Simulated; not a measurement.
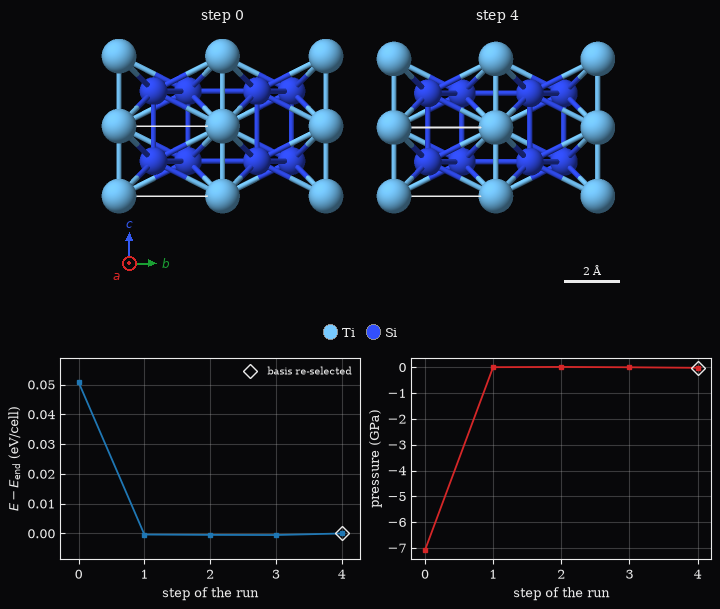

First and last geometry of a relaxation of solid TiSi₂ (a generated structure, set up in P6/mmm), with the history of the run. Style: ball-and-stick. Shown: the cell of the calculation, repeated 1 × 2 × 2 with one cell outlined, along the a axis.

The run lets cell and atoms move.

The calculation used Kohn-Sham DFT of a periodic cell, LDA, built-in PAW.

Input file:
```yaml
crystal:
  lattice:
    - [4.37464, 0.0, 0.0]
    - [-2.18732, 3.78855, 0.0]
    - [0.0, 0.0, 2.56101]
  atoms:
    - { symbol: Ti, position: [0.0, 0.0, 0.0] }
    - { symbol: Si, position: [0.33333, 0.66667, 0.5] }
    - { symbol: Si, position: [0.66667, 0.33333, 0.5] }
hamiltonian:
  xc: lda
  pseudopotentials: { kind: paw }
kpoints:
  mp_grid: { grid: [7, 7, 10] }
scf:
  occupations: { method: fermi_dirac, width: 0.05 }
output:
  forces: true
  stress: true
  eigenvalues: true
relax:
  f_tol: 0.01
  max_steps: 40
  cell: { stress_tol: 0.05 }
```

Launched with:
```bash
dft run input.yaml --threads 2 --pin off --max-ram 5632MiB --backend cpu --events-out ev --progress --plain --runs-dir out
```

Q: Did the run converge, and what did it change?

A: It converged. The atoms keep their places relative to the cell (all moves are under 0.005 Å). The volume changes by −5.0 %, with a = b 4.375 → 4.307 Å (−1.5 %), c 2.561 → 2.508 Å (−2.1 %). Near-neighbour distances that change, for instance: Ti–Ti 2.561 → 2.508 Å, Si–Si 2.561 → 2.508 Å, Si–Ti 2.832 → 2.785 Å, Si–Si 2.526 → 2.487 Å. The space group stays P6/mmm (No. 191). Over 3 accepted moves (4 points after the start) the energy falls by 50.8 meV per cell of the calculation. All forces vanish by symmetry, so only the cell relaxes. Pressure: −7.09 GPa at the start and −0.02 GPa at the end. At 1 point the geometry stayed and the basis and grid were re-selected for the new cell (energy shift of 0.5 meV per cell of the calculation at most each time). The run took 5.1 s on 2 threads of Intel(R) Xeon(R) Processor @ 2.70GHz, on a shared host, peak memory 0.37 GiB.
